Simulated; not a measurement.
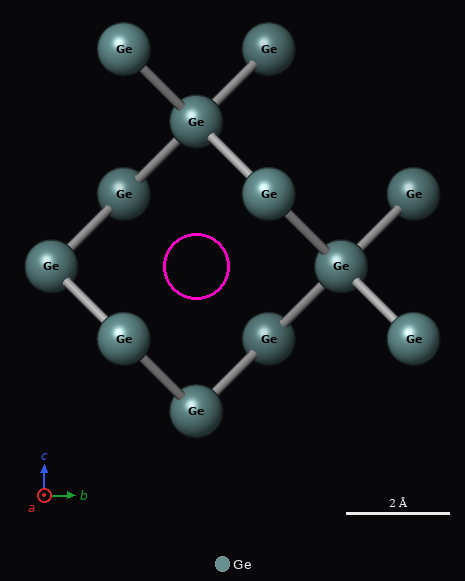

Perfect Ge. A ball-and-stick model of the atoms within 4.6 Å of one point, in a slice 3.4 Å thick across the line of sight, seen along the a axis.

The calculation used DFT, PBEsol, PAW, plane waves. (plane-wave cutoff 420 eV; k-point mesh 1 × 1 × 1; mesh shifted by (0.25, 0.25, 0.25); no spin polarisation) Fermi-Dirac smearing of 0.01 eV. A uniform background neutralises the charged cell. The axes drawn are those of the host's conventional cell.

An extra iron atom is put between the host's atoms (an interstitial) at the ringed place, in charge state +2. The supercell has 64 sites, and the atoms are relaxed at the host's cell.

**How do the neighbours respond?**

The Fe atom starts at a place that has, in the undisturbed host, about 10 Ge at 2.45 to 2.84 Å around it and ends with 4 Ge at 2.17 to 2.49 Å. Of the host's atoms, a germanium atom moves furthest from its site, by 0.32 Å. The Fe atom itself moves about 0.60 Å from where it was put, the exact value depending on how a shift of the host is counted.

The relaxed defect, seen from the same direction:

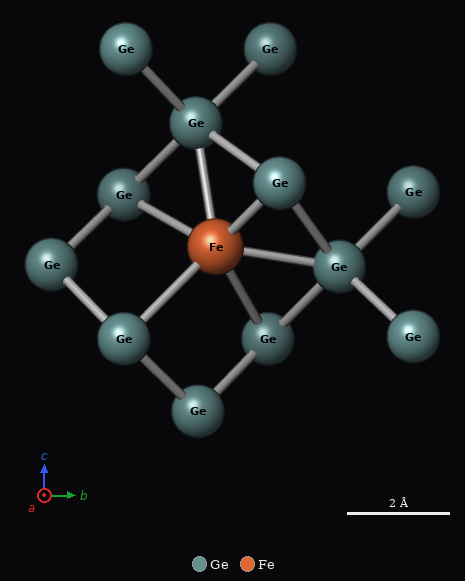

Limits of the set-up: an element that often carries a moment was run without spin polarisation; the cell is charged, on a uniform background, and energies carry no finite-size correction.

Timing: the PBEsol relaxation behind this (65 atoms in its input) took 21 s on one NVIDIA GB300 GPU, with 8 threads of Arm Neoverse V2. Launch command: `dft run in.yaml --threads 8 --pin off --max-ram 118750MiB --runs-dir r --events-out ev --progress --plain --backend cuda --devices 0,`. The machine was shared with other jobs. The program was a development build.
